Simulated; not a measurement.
System: CaO, space group F-43m (No. 216) (cell built by us, not taken from a database).

The given structure:
```
CELL_PARAMETERS angstrom
0.00000 2.58983 2.58983
2.58983 0.00000 2.58983
2.58983 2.58983 0.00000
ATOMIC_POSITIONS crystal
Ca 0.00000 0.00000 0.00000
O 0.25000 0.25000 0.25000
```

How it was computed, with an electronic-structure code: plane-wave density functional theory, PAW datasets, fixed occupations: proper piezoelectric stress tensor with relaxed ions (rows x y z of polarisation, columns xx yy zz yz xz xy, engineering shears) from finite strains and Berry phases. Level: PBEsol, no spin polarisation.

- PAW set: soft_2
- wave cutoff: 420 eV
- k mesh: 12×12×12

What does the calculation give for the piezoelectric tensor e in Voigt notation?

The largest components, equal in size at 0.437 C/m², are e14, e25 and e36. Three components exceed 1 % of the largest: e14 = 0.437, e25 = 0.437, e36 = 0.437 C/m².

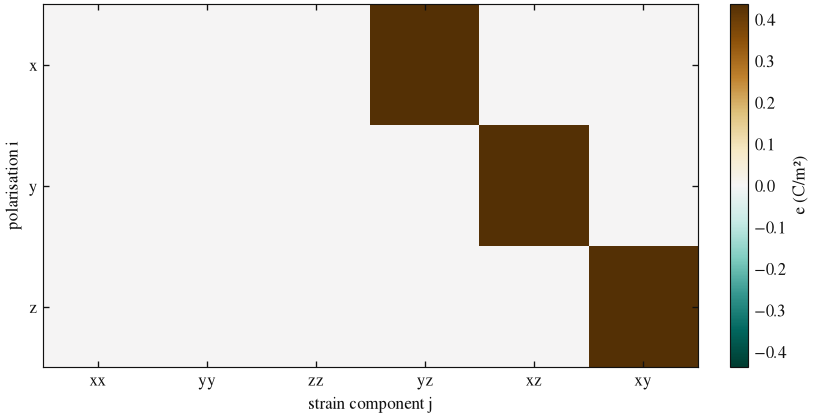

Timing: the PBEsol elastic-constant run behind this (2 atoms in its input) took 33 s of wall time on 4 threads of Arm Neoverse V2, with a peak memory of 0.57 GiB. The host was shared, and the program was a development build.
